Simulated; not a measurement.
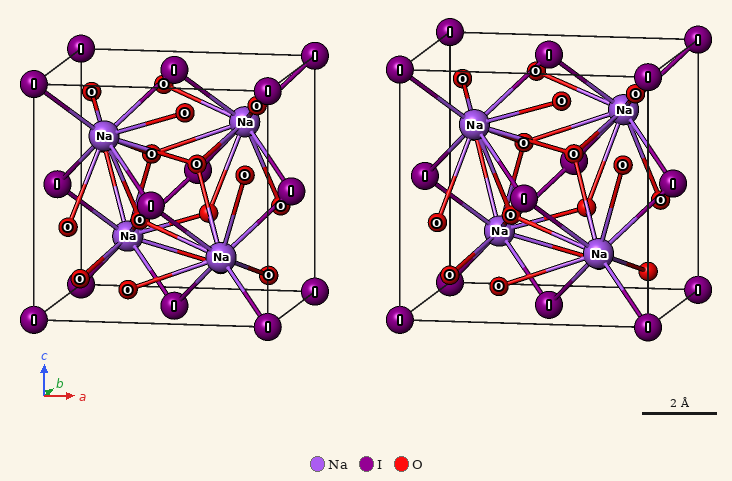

Two geometries of a crystal of NaIO4 (built on the NdInCu4-216 type type), drawn at one scale. One is the start of a relaxation, the other its converged end. A ball-and-stick model of the conventional cell (4 times the calculation's cell), seen slightly off an axis. Lengths and directions refer to the drawn axes.

All numbers below come from DFT, PBEsol, plane waves, PAW. Settings: plane-wave cutoff 420 eV; k-point mesh 6 × 6 × 6; occupations fermi dirac; smearing width 0.03 eV; no spin polarisation; cell and atoms relaxed; force threshold 0.01 eV/Å; at most 120 steps.

Question: Which of the two is the end point?

Answer: The left one is the relaxed one. After 6 accepted moves (8 points after the start) the energy has fallen by 96.0 meV per atom. The largest force component goes from 0.014 to under 0.0001 eV/Å. The pressure goes from −11.22 to −0.04 GPa. The SCF was repeated twice at an unchanged geometry on a basis and grid sized afresh for the cell, which shifted the energy by 4.2 meV per atom at most. The largest moves relative to the cell, 0.049 Å, are those of O atoms. I and Na stay in place. The drawn cell changes as follows: a = b = c 6.908 → 6.510 Å (−5.8 %); the volume changes by −16.3 %. Some distances before and after: Na–O 2.866 → 2.692 Å, I–Na 2.991 → 2.819 Å. The space group stays F-43m (No. 216). Cost: 11 s on 2 threads of AMD EPYC 7R13 Processor (Zen 3), with other jobs on the host, peak memory 0.57 GiB.
